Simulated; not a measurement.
Structure (in its standard cell), coordinates from a relaxation with DFT, PAW plane waves, pbe+U, spin-orbit; the starting structure was generated, so it need not be a known form of this composition:

```cif
data_structure
_symmetry_space_group_name_H-M 'Fm-3m'
_symmetry_Int_Tables_number 225
_cell_length_a 4.4260
_cell_length_b 4.4260
_cell_length_c 4.4260
_cell_angle_alpha 90.000
_cell_angle_beta 90.000
_cell_angle_gamma 90.000
_cell_volume 86.70
loop_
_atom_site_label
_atom_site_type_symbol
_atom_site_symmetry_multiplicity
_atom_site_Wyckoff_symbol
_atom_site_fract_x
_atom_site_fract_y
_atom_site_fract_z
_atom_site_occupancy
Nb1 Nb 4 a 0.00000 0.00000 0.00000 1
N1 N 4 b 0.50000 0.00000 0.00000 1
```

> What does the kinematic electron diffraction pattern along [111] look like at 200 kV (B = 1 Å²)?

The spots form a hexagonal net with both shortest vectors at d = 1.56 Å, 60.0° apart. They are -2 2 0 and -2 0 2. The pattern has symmetry 6mm. The lattice centring (F) removes all reflections that break h + k = 2n, h + l = 2n.

Strongest reflections with d > 0.80 Å, one of each family (|F|² from tabulated Gaussian fits of the electron scattering factors, times a small damping for the curvature of the Ewald sphere):

```tsv
hkl	d (Å)	I (strongest = 100)
2 0 -2	1.565	100
4 -2 -2	0.903	15
```

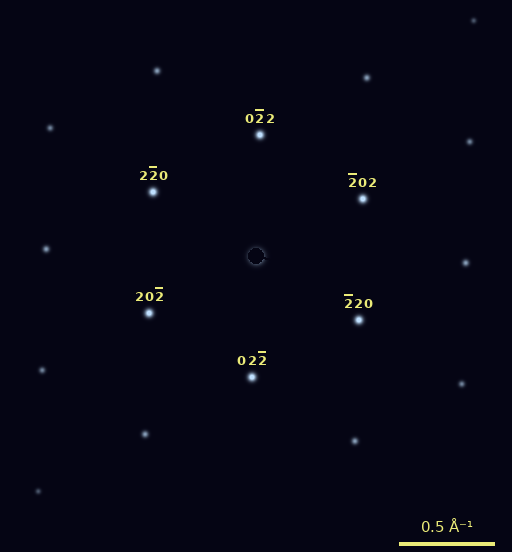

Calculated pattern, seen from the source side with [111] pointing towards the source.

Cost: the run behind this (2 atoms in its input) took 21 s on 2 threads of Arm Neoverse V2. The command was `dft run input.yaml --threads 2 --pin off --max-ram 3584MiB --backend cpu --events-out ev --progress --plain --runs-dir out`. The host was shared, and the program was a development build.
